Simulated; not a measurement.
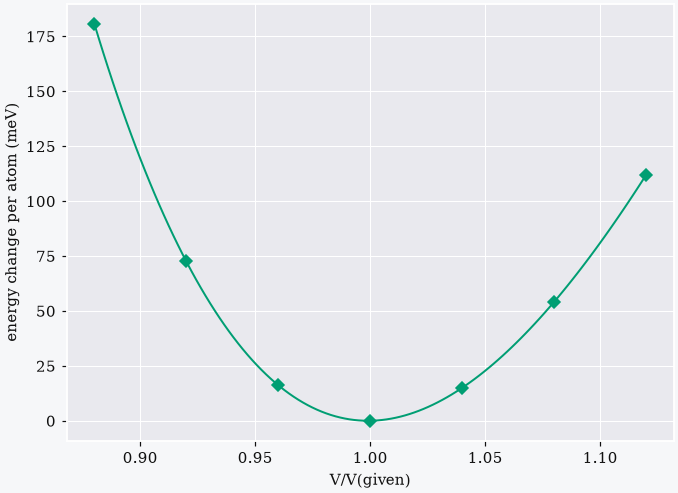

The plot gives the computed energy change per atom against V/V(given) for Pd, space group P6/mmm (No. 191).

The given structure:
```
Pd
1.0
     4.38417    0.00000    0.00000
    -2.19209    3.79680    0.00000
     0.00000    0.00000    2.60797
Pd
3
Direct
  0.00000 0.00000 0.00000
  0.33333 0.66667 0.50000
  0.66667 0.33333 0.50000
```

Computed with an electronic-structure code: plane-wave DFT, scalar-relativistic PAW made under PBE with cores redone for the functional, no dispersion; the given relaxed cell is scaled uniformly, energy at zero smearing counts from the unscaled cell, pressure at the given Fermi-Dirac smearing is positive in compression. Level: LDA, no spin polarisation.

wave cutoff 420 eV; smearing width 0.1 eV; k mesh 9×9×14.

V(given) is 14.47 Å³/atom.

From this curve and the settings, what does the calculation give for the pressure at the same points?

The pressure falls from 38.72 GPa at V/V(given) 0.88 to −17.82 GPa at 1.12, and changes sign near 1.00.

```tsv
V/V(given)	pressure (GPa)
0.88	38.72
0.92	22.51
0.96	9.90
1.00	0.11
1.04	-7.48
1.08	-13.34
1.12	-17.82
```

Time and hardware: 7 timed runs behind this (inputs of 3 atoms) took 2.6 to 4.9 s of wall time each (median 2.9 s), on 2 threads of Arm Neoverse V1. The hosts were shared with other jobs. The program was a development build.
